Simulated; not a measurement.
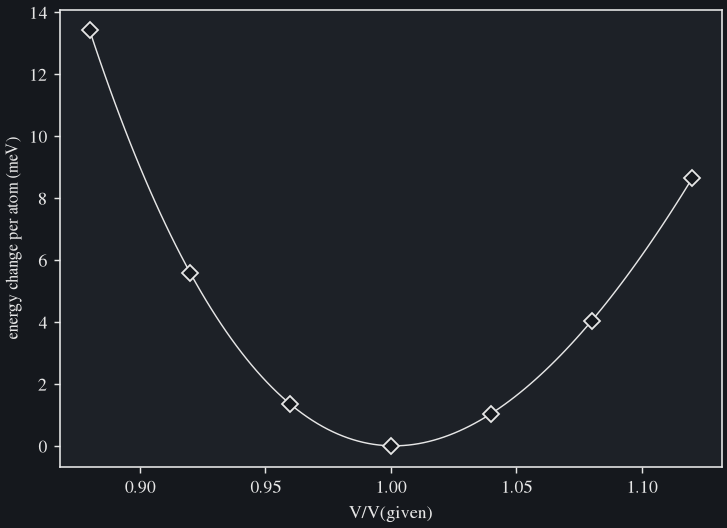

The picture above shows the energy change per atom against V/V(given).

How it was computed, with an electronic-structure code: plane-wave DFT, scalar-relativistic PAW made under PBE with cores redone for the functional, no dispersion; the given relaxed cell is scaled uniformly, energy at zero smearing counts from the unscaled cell, pressure at the given Fermi-Dirac smearing is positive in compression. Level: BLYP, no spin polarisation.

For which of these solids was it computed?
A. V, Fm-3m (No. 225), 14.3 Å³/atom
B. K, P6_3/mmc (No. 194), 75.9 Å³/atom
C. Ni, Pm-3m (No. 221), 13.3 Å³/atom

B, K: energy change per atom from 0.00 meV to 13.41 meV, V0 75.97 Å³/atom, B0 3.12 GPa. The others give: V, energy change per atom from 0 meV to 124 meV, V0 14.29 Å³/atom, B0 163 GPa; Ni, energy change per atom from 0.00 meV to 88.69 meV, V0 13.2 Å³/atom, B0 126 GPa.

For Ni, limits of the calculation: held non-magnetic: a magnetic state may lie lower.

Timing: 21 timed runs behind this (BLYP equation of state) needed 0.7 to 6 s of wall time each (median 1.4 s), on 2 threads of Arm Neoverse V1 or Arm Neoverse V2 (where recorded). Some hosts were shared with other jobs. The program was a development build.
